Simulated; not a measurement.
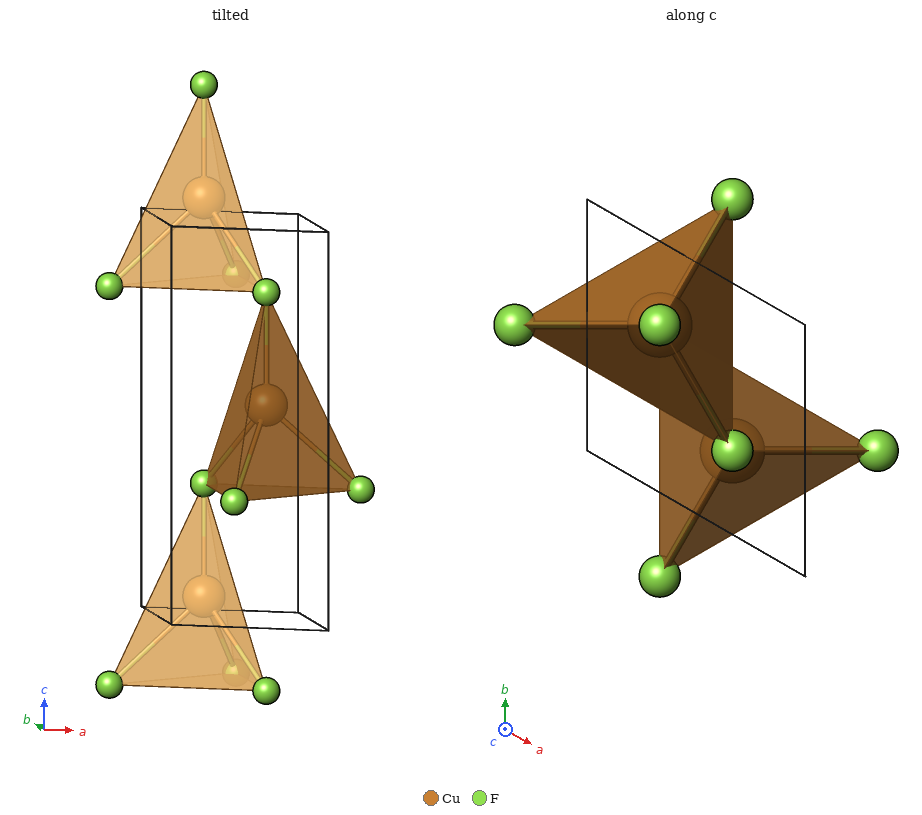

The figure gives a polyhedral picture of the atoms, viewed slightly off an axis and along the c axis. Thin lines show the conventional unit cell, with boundary atoms drawn in all their periodic places. Some atoms of the next cells are drawn as well.

CuF, space group P6_3mc (No. 186), a = 2.790 Å, b = 2.790 Å, c = 6.721 Å, α = 90.00°, β = 90.00°, γ = 120.00°. Provenance: a structure type filled with these elements by a generator (whether the compound takes this form wasn't checked). Earlier steps of the study, as a rule a relaxation of our own, may have changed the cell and positions, so they can lie some per cent off the listed ones. An electronic-structure calculation with the program was run on it.

This one geometry was computed with an electronic-structure code (DFT, plane waves, PAW) at five levels of theory: LDA, HSE06, r2SCAN, PBE and PBE0. It was relaxed beforehand with r2SCAN.

**Which level gives the highest pressure at this volume, and what does that say about its equilibrium volume?**

Highest: PBE (5.7 GPa), which points to the largest equilibrium volume. Lowest, with the smallest volume: LDA (-7.1 GPa). Levels within 0.5 GPa of each other can't be told apart.

**How does the band gap change with the level of theory?**

LDA: a gap of 0.07 eV, indirect; PBE: a gap of 0.13 eV, indirect; r2SCAN: a gap of 0.36 eV, indirect; HSE06: a gap of 1.63 eV, indirect; PBE0: a gap of 2.39 eV, indirect.

**Collect the results in a table.**

| level | cutoff (eV) | k-mesh of the run's cell | gap (eV) | pressure (GPa) |
| --- | --- | --- | --- | --- |
| LDA | 420 | 12×12×4 | 0.07 | -7.1 |
| HSE06 | 420 | 9×9×4 | 1.63 | 3.7 |
| r2SCAN | 500 | 12×12×4 | 0.36 | 0.0 |
| PBE | 420 | 12×12×4 | 0.13 | 5.7 |
| PBE0 | 420 | 9×9×4 | 2.39 | 3.4 |

Gaps are taken on the k-mesh or band path of each run.

Wall-clock times with 4 atoms in the input: LDA single point, 5.2 s; PBE band structure, 8.2 s; r2SCAN single point, 12 s; HSE06 single point, 2.9 min; PBE0 single point, 3 min. They ran on 2 threads of Arm Neoverse V1. Launch command: `dft run input.yaml --threads 2 --pin off --max-ram 2211MiB --backend cpu --events-out ev --progress --plain --runs-dir out`. Each time covers all that its run computed. The hosts were shared with other jobs. The program was a development build.
